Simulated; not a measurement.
**Dielectric response of PbS (110) films**

Aim: the electronic and static ε of rocksalt PbS (110) from films of several thicknesses in a field.

Method: plane-wave DFT, PBE, built-in PAW, in the first sound run; inputs show where later runs differ.

### 1. The starting structure

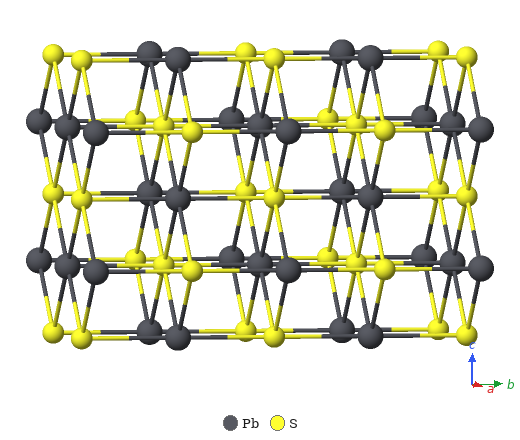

Start, viewed from the side, with the c axis up; lead dark grey, sulfur yellow. 2×2×1 cells are drawn. Some periodic images of atoms are drawn too.

The cell holds 10 atoms: 5 Pb and 5 S. Its edges and angles: a = 4.200 Å, b = 5.940 Å, c = 26.400 Å, α = 90.0°, β = 90.0°, γ = 90.0°. It derives from PbS (rocksalt PbS). Vacuum lies along c.

### 2. Relaxation, 10 atoms, units 5

The structure is relaxed first, because levels and dipoles at a surface follow the positions of the outer atoms.

File input.yaml:

```yaml
crystal:
  lattice:
    - [4.20021428, 0.0, 0.0]
    - [0.0, 5.94, 0.0]
    - [0.0, 0.0, 26.4004285605]
  atoms:
    - { symbol: Pb, position: [0.5, 0.5, 0.3409035569] }
    - { symbol: S, position: [0.5, 0.0, 0.3409035569] }
    - { symbol: Pb, position: [0.0, 0.0, 0.4204517785] }
    - { symbol: S, position: [0.0, 0.5, 0.4204517785] }
    - { symbol: Pb, position: [0.5, 0.5, 0.5] }
    - { symbol: S, position: [0.5, 0.0, 0.5] }
    - { symbol: Pb, position: [0.0, 0.0, 0.5795482215] }
    - { symbol: S, position: [0.0, 0.5, 0.5795482215] }
    - { symbol: Pb, position: [0.5, 0.5, 0.6590964431] }
    - { symbol: S, position: [0.5, 0.0, 0.6590964431] }
kpoints:
  mp_grid: { grid: [8, 6, 1] }
hamiltonian:
  xc: pbe
scf:
  occupations: { method: fermi_dirac, width: 0.03 }
  convergence: { dr2_threshold: 1.0e-09 }
efield:
  axis: 3
  dipole_correction: true
  ramp_position: 0.97
  ramp_width: 0.06
relax:
  f_tol: 0.003
  max_steps: 100
output:
  write_potential: true
  write_density: true
  volumetric_format: npy
```

Command:

```console
dft run input.yaml --threads 4 --pin off --max-ram 12288MiB --backend cpu --events-out ev --progress --plain --runs-dir out
```

Numbers of over 12 decimals in the logs are rounded to 6 here.

Log:

```text
Engine: dft, aarch64-unknown-linux-gnu
Pseudopotentials: kind: paw
Pseudopotential: Pb, paw, valence charge 14, recommended cutoff 420 eV (normal), Pb.paw
Pseudopotential: S, paw, valence charge 6, recommended cutoff 420 eV (normal), S.paw
Functional definition: PBE
  parameter kappa = 0.804
  parameter beta = 0.066725
  exchange = pbe_x(kappa = kappa, mu = beta*pi^2/3)
  correlation = pbe_c(beta = beta)
Crystal: 10 atoms, lattice volume = 658.671 Å³
Basis set: ecut = 420 eV, 12745 PW (Γ), exchange–correlation on 60×80×360 points (8 copies of the dense FFT grid, shifted against one another)
Bands: 60, of which v1, the nominal top of the filled ones, is band 50 counted from 1 (49 counted from 0)
Symmetry: 4 space group operations
k-points: 20 of 48
Non-local potential: Pb, projectors of the file, l = 0: 2, l = 1: 2, l = 2: 2, l = 3: 2
Non-local potential: S, projectors of the file, l = 0: 2, l = 1: 2, l = 2: 2
PAW form: soft (Blöchl's): semilocal exchange-correlation on the pseudo side does not see the compensation charge
PAW one-centre angular grid: Pb, 590 points (default); XC on 64 Gauss nodes
PAW one-centre angular grid: S, 110 points (default); XC on 64 Gauss nodes
Initial density: superposition of atomic densities (neutral atoms: chi_scale 0, normalization atom), corrected by the library's trained network
Initial wavefunctions: pseudopotential atomic-orbital guess
Functional: x = pbe(κ = 0.804, μ = 0.219515), c = pbe(β = 0.066725)
SCF iter   1: F=—  HF=-64046.209233 eV  |F-HF|=—  |Δ(HF+E_count)|=         —  Δρ=1.59e-3  dr2=5.64e-2  ethr=1.77e-3  p=-0.000 e·Å  D=-1.22e-14 V/Å  ΔV_dip=0.00 eV  dr2_dipole=2.17e-8  V_vac-E_F(+/−)=4.32/4.32 eV  ⟨swp⟩=7.8  Hψ=5234  notcnv=0  defer=6
efield: sawtooth ramp at fractional position 0.9700 (set: `efield.ramp_position`, or a place that a band, a saddle search or an elastic batch's reference lends), width 0.0600; the density the first Hamiltonian is built on has a dipole p = -0.000 e·Å; the dipole correction subtracts the counter field D = -1.22e-14 V/Å, which shifts the + side's vacuum level by +0.00 eV against the − side's; the planar-averaged density in the ramp window peaks in size at 3.2e-6 e/Å³
preconditioner: auto → LDOS  [metal: Δε(μ)=0.061 eV  Ē_g=13.641 eV  σ=0.030 eV  W_gap=0.39  n_scr=96 (ndim 8)  ℏωp=14.5 eV  f_vac=0.550  D(μ)=0.96/eV (n_scr^D=4)  β→1.0]
SCF iter   2: F=—  HF=-64046.211307 eV  |F-HF|=—  |Δ(HF+E_count)|=   2.07e-3  Δρ=1.65e-3  dr2=5.44e-2  ethr=5.64e-5  p=-0.000 e·Å  D=-1.80e-5 V/Å  ΔV_dip=0.00 eV  dr2_dipole=8.38e-8  V_vac-E_F(+/−)=4.31/4.31 eV  ⟨swp⟩=3.2  Hψ=2274  notcnv=0  defer=77
SCF iter   3: F=—  HF=-64046.200331 eV  |F-HF|=—  |Δ(HF+E_count)|=   1.10e-2  Δρ=1.64e-4  dr2=5.57e-4  ethr=5.44e-5  p=0.000 e·Å  D=3.54e-6 V/Å  ΔV_dip=-0.00 eV  dr2_dipole=7.92e-10  V_vac-E_F(+/−)=4.32/4.32 eV  ⟨swp⟩=2.5  Hψ=1605  notcnv=0  defer=77
SCF iter   4: F=—  HF=-64046.200438 eV  |F-HF|=—  |Δ(HF+E_count)|=   1.07e-4  Δρ=9.50e-5  dr2=3.19e-4  ethr=5.57e-7  p=-0.000 e·Å  D=-2.51e-6 V/Å  ΔV_dip=0.00 eV  dr2_dipole=6.30e-10  V_vac-E_F(+/−)=4.34/4.34 eV  ⟨swp⟩=2.1  Hψ=2128  notcnv=0  defer=77
SCF iter   5: F=—  HF=-64046.200389 eV  |F-HF|=—  |Δ(HF+E_count)|=   4.93e-5  Δρ=2.05e-5  dr2=4.01e-6  ethr=3.19e-7  p=0.000 e·Å  D=1.87e-7 V/Å  ΔV_dip=-0.00 eV  dr2_dipole=1.01e-11  V_vac-E_F(+/−)=4.33/4.33 eV  ⟨swp⟩=2.1  Hψ=1780  notcnv=0  defer=77
SCF iter   6: F=—  HF=-64046.200581 eV  |F-HF|=—  |Δ(HF+E_count)|=   1.92e-4  Δρ=8.86e-6  dr2=9.83e-7  ethr=4.01e-9  p=-0.000 e·Å  D=-1.53e-7 V/Å  ΔV_dip=0.00 eV  dr2_dipole=3.69e-12  V_vac-E_F(+/−)=4.33/4.33 eV  ⟨swp⟩=2.0  Hψ=2155  notcnv=0  defer=77
SCF iter   7: F=—  HF=-64046.200581 eV  |F-HF|=—  |Δ(HF+E_count)|=   2.85e-7  Δρ=3.44e-6  dr2=8.41e-8  ethr=9.83e-10  p=-0.000 e·Å  D=-4.41e-8 V/Å  ΔV_dip=0.00 eV  dr2_dipole=3.80e-13  V_vac-E_F(+/−)=4.33/4.33 eV  ⟨swp⟩=2.0  Hψ=1787  notcnv=0  defer=77
SCF iter   8: F=—  HF=-64046.200581 eV  |F-HF|=—  |Δ(HF+E_count)|=   8.98e-8  Δρ=8.27e-7  dr2=9.63e-9  ethr=8.41e-11  p=-0.000 e·Å  D=-2.06e-8 V/Å  ΔV_dip=0.00 eV  dr2_dipole=5.83e-14  V_vac-E_F(+/−)=4.33/4.33 eV  ⟨swp⟩=2.4  Hψ=2120  notcnv=0  defer=77
SCF iter   9: F=-64046.200581 eV  HF=-64046.200581 eV  |F-HF|=1.54e-9  |Δ(HF+E_count)|=   8.57e-9  Δρ=2.16e-7  dr2=3.93e-10  ethr=1.00e-12  p=0.000 e·Å  D=3.84e-9 V/Å  ΔV_dip=-0.00 eV  dr2_dipole=1.42e-15  V_vac-E_F(+/−)=4.33/4.33 eV  ⟨swp⟩=6.7  Hψ=7855  notcnv=0
SCF 1 converged in 9 iterations: F = -64046.200581 eV  dr2 = 3.93e-10
  greatest PAW one-centre occupation: 0.982 electrons in one spin orbital (limit 2), on the Pb atom at site 2 (counted from 0), in its partial waves of l = 2
relax step   1: F+E_penalty+E_count = -64046.20058123 eV  Δ(F+E_penalty+E_count) = +0.000e0 eV  max|allowed force component| = 7.766e-1 eV/Å  Δτ_max = 0.0000 Å  (9 SCF iters, accepted)
Initial density: handed on by an earlier stage of this run
Initial wavefunctions: those handed on with the density
iter 1 solved again at ethr=2.54e-4 eV; its pass at ethr=3.10e-3 eV (dr2=2.54e-1 eV) is discarded
SCF iter   1: F=—  HF=-64046.501759 eV  |F-HF|=—  |Δ(HF+E_count)|=         —  Δρ=3.40e-3  dr2=2.56e-1  ethr=2.54e-4  p=0.000 e·Å  D=3.84e-9 V/Å  ΔV_dip=-0.00 eV  dr2_dipole=3.14e-13  V_vac-E_F(+/−)=4.27/4.27 eV  ⟨swp⟩=1.9  Hψ=4675  notcnv=0  defer=56
efield: sawtooth ramp at fractional position 0.9700 (set: `efield.ramp_position`, or a place that a band, a saddle search or an elastic batch's reference lends), width 0.0600; the density the first Hamiltonian is built on has a dipole p = 0.000 e·Å; the dipole correction subtracts the counter field D = 3.84e-9 V/Å, which shifts the + side's vacuum level by -0.00 eV against the − side's; the planar-averaged density in the ramp window peaks in size at 7.1e-8 e/Å³
preconditioner: auto → LDOS  [insulator: Δε(μ)=0.155 eV  Ē_g=13.742 eV  σ=0.030 eV  W_gap=0.82  n_scr=96 (ndim 8)  ℏωp=14.5 eV  f_vac=0.555  D(μ)=0.38/eV (n_scr^D=2)  ε∞_Penn≈2.1  β→1.0]
SCF iter   2: F=—  HF=-64046.514967 eV  |F-HF|=—  |Δ(HF+E_count)|=   1.32e-2  Δρ=3.77e-3  dr2=2.66e-1  ethr=2.54e-4  p=0.000 e·Å  D=6.87e-8 V/Å  ΔV_dip=-0.00 eV  dr2_dipole=1.97e-12  V_vac-E_F(+/−)=4.38/4.38 eV  ⟨swp⟩=4.0  Hψ=2144  notcnv=0  defer=56
SCF iter   3: F=—  HF=-64046.443941 eV  |F-HF|=—  |Δ(HF+E_count)|=   7.10e-2  Δρ=6.81e-4  dr2=1.22e-2  ethr=2.54e-4  p=-0.000 e·Å  D=-3.84e-8 V/Å  ΔV_dip=0.00 eV  dr2_dipole=2.41e-13  V_vac-E_F(+/−)=4.26/4.26 eV  ⟨swp⟩=3.0  Hψ=2281  notcnv=0  defer=76
[...]
SCF iter   4: F=—  HF=-64046.457077 eV  |F-HF|=—  |Δ(HF+E_count)|=   1.86e-4  Δρ=4.30e-5  dr2=2.64e-5  ethr=1.08e-6  p=-0.000 e·Å  D=-3.16e-8 V/Å  ΔV_dip=0.00 eV  dr2_dipole=7.99e-14  V_vac-E_F(+/−)=4.30/4.30 eV  ⟨swp⟩=2.0  Hψ=1820  notcnv=0  defer=78
SCF iter   5: F=—  HF=-64046.457313 eV  |F-HF|=—  |Δ(HF+E_count)|=   2.37e-4  Δρ=1.82e-5  dr2=6.05e-6  ethr=2.64e-8  p=0.000 e·Å  D=1.94e-9 V/Å  ΔV_dip=-0.00 eV  dr2_dipole=1.15e-14  V_vac-E_F(+/−)=4.29/4.29 eV  ⟨swp⟩=2.4  Hψ=2133  notcnv=0  defer=78
SCF iter   6: F=—  HF=-64046.457213 eV  |F-HF|=—  |Δ(HF+E_count)|=   1.00e-4  Δρ=5.30e-6  dr2=2.36e-7  ethr=6.05e-9  p=-0.000 e·Å  D=-1.03e-8 V/Å  ΔV_dip=0.00 eV  dr2_dipole=1.34e-14  V_vac-E_F(+/−)=4.29/4.29 eV  ⟨swp⟩=2.0  Hψ=1497  notcnv=0  defer=78
SCF iter   7: F=—  HF=-64046.457213 eV  |F-HF|=—  |Δ(HF+E_count)|=   2.04e-7  Δρ=1.81e-6  dr2=2.70e-8  ethr=2.36e-10  p=0.000 e·Å  D=3.02e-9 V/Å  ΔV_dip=-0.00 eV  dr2_dipole=7.40e-17  V_vac-E_F(+/−)=4.29/4.29 eV  ⟨swp⟩=2.0  Hψ=2123  notcnv=0  defer=78
SCF iter   8: F=—  HF=-64046.457213 eV  |F-HF|=—  |Δ(HF+E_count)|=   2.89e-8  Δρ=4.66e-7  dr2=1.25e-9  ethr=2.70e-11  p=0.000 e·Å  D=3.25e-9 V/Å  ΔV_dip=-0.00 eV  dr2_dipole=4.70e-16  V_vac-E_F(+/−)=4.29/4.29 eV  ⟨swp⟩=2.2  Hψ=2038  notcnv=0  defer=78
SCF iter   9: F=-64046.457213 eV  HF=-64046.457213 eV  |F-HF|=2.84e-10  |Δ(HF+E_count)|=   3.93e-9  Δρ=1.09e-7  dr2=7.43e-11  ethr=1.00e-12  p=-0.000 e·Å  D=-1.89e-9 V/Å  ΔV_dip=0.00 eV  dr2_dipole=1.06e-15  V_vac-E_F(+/−)=4.29/4.29 eV  ⟨swp⟩=8.0  Hψ=7320  notcnv=0
SCF 3 converged in 9 iterations: F = -64046.457213 eV  dr2 = 7.43e-11
relax step   3: F+E_penalty+E_count = -64046.45721315 eV  Δ(F+E_penalty+E_count) = -1.468e-2 eV  max|allowed force component| = 2.890e-2 eV/Å  Δτ_max = 0.0645 Å  (9 SCF iters, accepted)
[...]
relax step   4: F+E_penalty+E_count = -64046.45768611 eV  Δ(F+E_penalty+E_count) = -4.730e-4 eV  max|allowed force component| = 5.086e-3 eV/Å  Δτ_max = 0.0145 Å  (7 SCF iters, accepted)
SCF iter   1: F=—  HF=-64046.457548 eV  |F-HF|=—  |Δ(HF+E_count)|=         —  Δρ=2.07e-5  dr2=1.55e-5  ethr=4.23e-8  p=0.000 e·Å  D=3.03e-9 V/Å  ΔV_dip=-0.00 eV  dr2_dipole=3.18e-14  V_vac-E_F(+/−)=4.30/4.30 eV  ⟨swp⟩=3.1  Hψ=2766  notcnv=0  defer=78
efield: sawtooth ramp at fractional position 0.9700 (set: `efield.ramp_position`, or a place that a band, a saddle search or an elastic batch's reference lends), width 0.0600; the density the first Hamiltonian is built on has a dipole p = 0.000 e·Å; the dipole correction subtracts the counter field D = 3.03e-9 V/Å, which shifts the + side's vacuum level by -0.00 eV against the − side's; the planar-averaged density in the ramp window peaks in size at 1.5e-7 e/Å³
preconditioner: auto → LDOS  [insulator: Δε(μ)=0.301 eV  Ē_g=13.694 eV  σ=0.030 eV  W_gap=0.55  n_scr=96 (ndim 8)  ℏωp=14.5 eV  f_vac=0.552  D(μ)=1.03/eV (n_scr^D=4)  ε∞_Penn≈2.1  β→1.0]
SCF iter   2: F=—  HF=-64046.457800 eV  |F-HF|=—  |Δ(HF+E_count)|=   2.52e-4  Δρ=2.41e-5  dr2=2.26e-5  ethr=1.55e-8  p=-0.000 e·Å  D=-1.98e-8 V/Å  ΔV_dip=0.00 eV  dr2_dipole=1.18e-13  V_vac-E_F(+/−)=4.29/4.29 eV  ⟨swp⟩=2.0  Hψ=2081  notcnv=0  defer=78
SCF iter   3: F=—  HF=-64046.457795 eV  |F-HF|=—  |Δ(HF+E_count)|=   4.55e-6  Δρ=7.14e-6  dr2=1.44e-6  ethr=1.55e-8  p=0.000 e·Å  D=4.55e-9 V/Å  ΔV_dip=-0.00 eV  dr2_dipole=3.32e-15  V_vac-E_F(+/−)=4.29/4.29 eV  ⟨swp⟩=2.0  Hψ=1825  notcnv=0  defer=78
SCF iter   4: F=—  HF=-64046.457694 eV  |F-HF|=—  |Δ(HF+E_count)|=   1.01e-4  Δρ=2.06e-6  dr2=8.44e-8  ethr=1.44e-9  p=-0.000 e·Å  D=-4.07e-9 V/Å  ΔV_dip=0.00 eV  dr2_dipole=5.17e-15  V_vac-E_F(+/−)=4.29/4.29 eV  ⟨swp⟩=3.0  Hψ=2140  notcnv=0  defer=78
SCF iter   5: F=—  HF=-64046.457694 eV  |F-HF|=—  |Δ(HF+E_count)|=   2.16e-8  Δρ=3.60e-7  dr2=1.03e-9  ethr=8.44e-11  p=-0.000 e·Å  D=-1.90e-9 V/Å  ΔV_dip=0.00 eV  dr2_dipole=9.71e-16  V_vac-E_F(+/−)=4.29/4.29 eV  ⟨swp⟩=2.1  Hψ=2105  notcnv=0  defer=78
SCF iter   6: F=-64046.457694 eV  HF=-64046.457694 eV  |F-HF|=4.73e-10  |Δ(HF+E_count)|=   1.53e-9  Δρ=1.12e-7  dr2=8.25e-11  ethr=1.00e-12  p=-0.000 e·Å  D=-3.58e-9 V/Å  ΔV_dip=0.00 eV  dr2_dipole=1.84e-15  V_vac-E_F(+/−)=4.29/4.29 eV  ⟨swp⟩=8.0  Hψ=7393  notcnv=0
SCF 5 converged in 6 iterations: F = -64046.457694 eV  dr2 = 8.25e-11
relax step   5: F+E_penalty+E_count = -64046.45769385 eV  Δ(F+E_penalty+E_count) = -7.745e-6 eV  max|allowed force component| = 5.624e-4 eV/Å  Δτ_max = 0.0010 Å  (6 SCF iters, accepted)
NSCF: frozen V_eff on 20 k-points
the band table was solved once a step of the walk had ended and its energy, with any forces and stress, was formed, with the checks that follow a solve (5930 applications of the Hamiltonian). They found nothing against the state; the energy, forces and stress were not computed again (output.eigenvalues in the input reference)
SCF converged after 6 iterations
Free energy (F): -64046.457694 eV
Harris-Foulkes:  -64046.457694 eV  (|F-HF|=4.73e-10)
Internal energy: -64046.454471 eV  (E = F + TS)
E sigma→0 (E₀):  -64046.456082 eV
Entropy (-TS):   -0.003223 eV (-0.322 meV/atom)
Fermi energy:    0.714188 eV
Dipole field:    D = 0.000000 V/Å  (p = 0.000000 e·Å, saw-weighted, corrected)
Work function:   Φ+ = 4.2945 eV   Φ− = 4.2945 eV
Levels:          The Fermi level and band energies are counted from a zero that moves with the ramp; work functions are not
--- Per-component energies (eV) ---
  E_band       = -1041.416889
  E_kinetic    = 1962.561722
  E_local      = -64296.655880  (includes V_loc(G=0)·N_el)
  E_nonlocal   = 1892.455439
  E_hartree    = 31088.528234
  E_xc         = -1588.321821
  E_vxc        = -1096.642337  (∫ρ·V_xc dr)
  E_paw        = -55018.819647  (= ΣΔE_a)
  E_vpaw       = -1680.193447  (= ΣTr[D̂ρ^β])
  E_aug_tail   = 0.000251  (compensation charges beyond the density's cutoff)
  E_efield     = 0.000000  (sawtooth field / dipole correction)
  E_vefield    = 0.000000  (∫n·V_field dr)
  E_ewald      = 21913.797231
  E_smearing   = -0.003223  (= −TS)
  E_closure    = 0.000000  (closes the sum)
  Σ components = -64046.457694   (vs F -64046.457694, Δ=0.00e0)
--- Forces (eV/Å), atoms counted from 1 ---
  atom   1  Pb     0.00000000     0.00000000     0.00015703
  atom   2  S      0.00000000     0.00000000    -0.00017141
  atom   3  Pb     0.00000000     0.00000000     0.00056243
  atom   4  S      0.00000000     0.00000000    -0.00029436
  atom   5  Pb     0.00000000     0.00000000    -0.00000001
  atom   6  S      0.00000000     0.00000000    -0.00000000
  atom   7  Pb     0.00000000     0.00000000    -0.00056239
  atom   8  S      0.00000000     0.00000000     0.00029430
  atom   9  Pb     0.00000000     0.00000000    -0.00015696
  atom  10  S      0.00000000     0.00000000     0.00017135
  max |Σ_I F_I| component: 3.84e-8 eV/Å
--- Band table (eV; the first three rows and the last of 20) ---
  k-point 0: bands = [... 46 lower, -0.6061, -0.4587, -0.1460, -0.1377, 1.8553, 2.0953, 3.0800, 3.4651, ... 6 higher]
  k-point 1: bands = [... 46 lower, -0.6397, -0.4253, -0.1454, -0.0353, 1.6423, 2.0322, 2.9573, 3.1560, ... 6 higher]
  k-point 2: bands = [... 46 lower, -0.4103, -0.3507, -0.0484, 0.3191, 1.1989, 1.9434, 2.4175, 2.7195, ... 6 higher]
  k-point 19: bands = [... 46 lower, 0.0352, 0.1592, 0.2002, 0.6288, 0.7081, 1.9639, 2.0580, 2.1766, ... 6 higher]
--- Relaxed structure (5 steps of the walk, 5 accepted, 0 SCFs on fresh bases) ---
  F+E_penalty+E_count = -64046.45769385 eV   max|allowed force component| = 5.624e-4 eV/Å
  atoms:
    - { symbol: Pb, position: [0.5, 0.5, 0.342305] }
    - { symbol: S, position: [0.5, 0.0, 0.341839] }
    - { symbol: Pb, position: [0.0, 0.0, 0.414517] }
    - { symbol: S, position: [0.0, 0.5, 0.414350] }
    - { symbol: Pb, position: [0.5, 0.5, 0.500000] }
    - { symbol: S, position: [0.5, 0.0, 0.500000] }
    - { symbol: Pb, position: [0.0, 0.0, 0.585483] }
    - { symbol: S, position: [0.0, 0.5, 0.585650] }
    - { symbol: Pb, position: [0.5, 0.5, 0.657695] }
    - { symbol: S, position: [0.5, 0.0, 0.658161] }
```

The job ended after 1.8 min (4 threads of Arm Neoverse V1, shared host; peak memory 1.4 GiB).

Step by step:

```tsv
step	energy less that of the first step (eV)	largest force component (eV/Å)
1	0.0000	0.7766
2	-0.2419	0.2282
3	-0.2566	0.0289
4	-0.2571	0.0051
5	-0.2571	0.0006
```

Forces are held to the 4 operations that the run works with; a distortion that breaks them can't arise in this run.

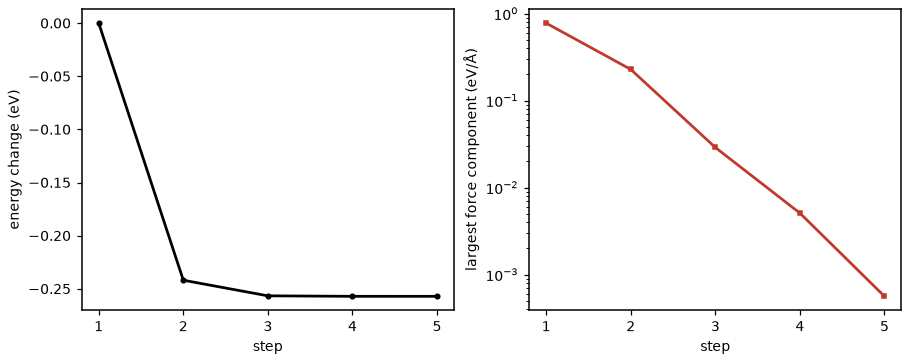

Energy and largest force along the relaxation.

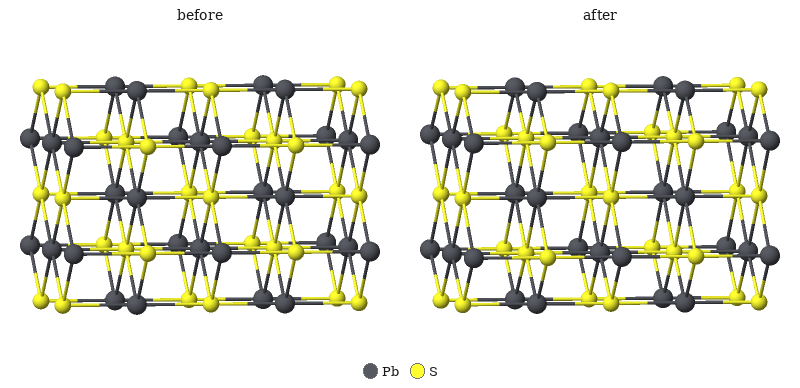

Before and after, at one scale.

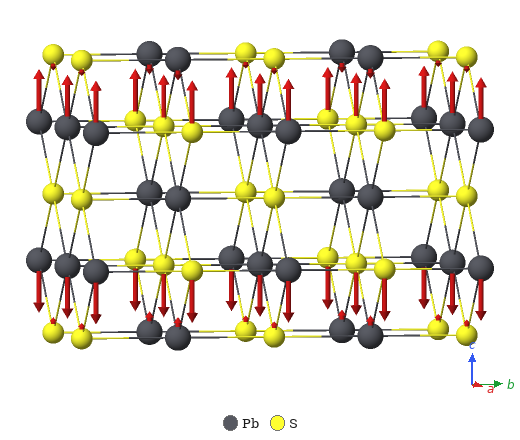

Displacements in the relaxation, exaggerated; the longest in the cell stands for 0.16 Å. 2×2×1 cells are drawn. Some periodic images of atoms are drawn too.

The atoms that moved most (Å):

```tsv
atom	dx	dy	dz	length
S8	0.000	0.000	0.161	0.161
S4	0.000	0.000	-0.161	0.161
Pb3	0.000	0.000	-0.157	0.157
Pb7	0.000	0.000	0.157	0.157
Pb9	0.000	0.000	-0.037	0.037
Pb1	0.000	0.000	0.037	0.037
S2	0.000	0.000	0.025	0.025
S10	0.000	0.000	-0.025	0.025
```

Final coordinates:

```cif
data_structure
_symmetry_space_group_name_H-M 'P 1'
_symmetry_Int_Tables_number 1
_cell_length_a 4.2002
_cell_length_b 5.9400
_cell_length_c 26.4004
_cell_angle_alpha 90.000
_cell_angle_beta 90.000
_cell_angle_gamma 90.000
_cell_volume 658.67
loop_
_atom_site_label
_atom_site_type_symbol
_atom_site_fract_x
_atom_site_fract_y
_atom_site_fract_z
_atom_site_occupancy
Pb1 Pb 0.50000 0.50000 0.34231 1
S2 S 0.50000 0.00000 0.34184 1
Pb3 Pb 0.00000 0.00000 0.41452 1
S4 S 0.00000 0.50000 0.41435 1
Pb5 Pb 0.50000 0.50000 0.50000 1
S6 S 0.50000 0.00000 0.50000 1
Pb7 Pb 0.00000 0.00000 0.58548 1
S8 S 0.00000 0.50000 0.58565 1
Pb9 Pb 0.50000 0.50000 0.65769 1
S10 S 0.50000 0.00000 0.65816 1
```

Numbers from this step:

* energy at zero smearing: -64046.4561 eV
* work function, upper face: 4.294 eV
* dipole along the normal: 1.03e-7 e·Å

Running mean over 2.1 Å of the planar mean; the ramp of the sawtooth is left out. The electron's electrostatic potential energy less the Fermi level by z:

```tsv
z (Å)	electron's electrostatic potential energy less the Fermi level (eV)
4	4.29
6	4.27
8	0.121
10	-4.85
12	-3.13
14	-3.18
16	-4.73
18	-1.87
20	4.21
22	4.29
```

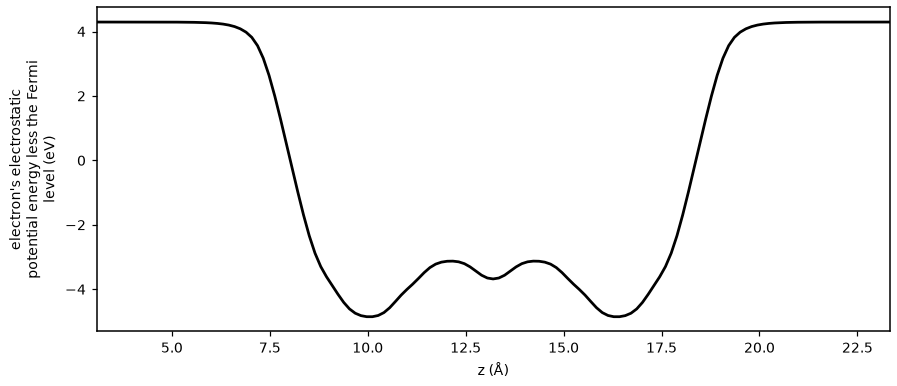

Electron's electrostatic potential energy less the Fermi level against z.

The relaxation took 5 steps and lowered the energy by 0.26 eV; the largest force on the free atoms ends at 5.6e-4 eV/Å.

The work function of the upper face is 4.29 eV.

(Part 1 of 5 ends here.)

[Logs are printed without paths, hosts, clocks, repeated set-up lines and the standing remarks that a program may print on its own settings, such as how far it seeks lower states.]

[Hosts, paths, dates, database ids (printed as entryN), source tags and the programs' standing remarks are cut or masked in the printed files.]

[Maps of the electrostatic potential energy from the program leave out the sawtooth potential of an applied field or a dipole correction, so their vacuum need not be flat; planar profiles and work functions include it.]
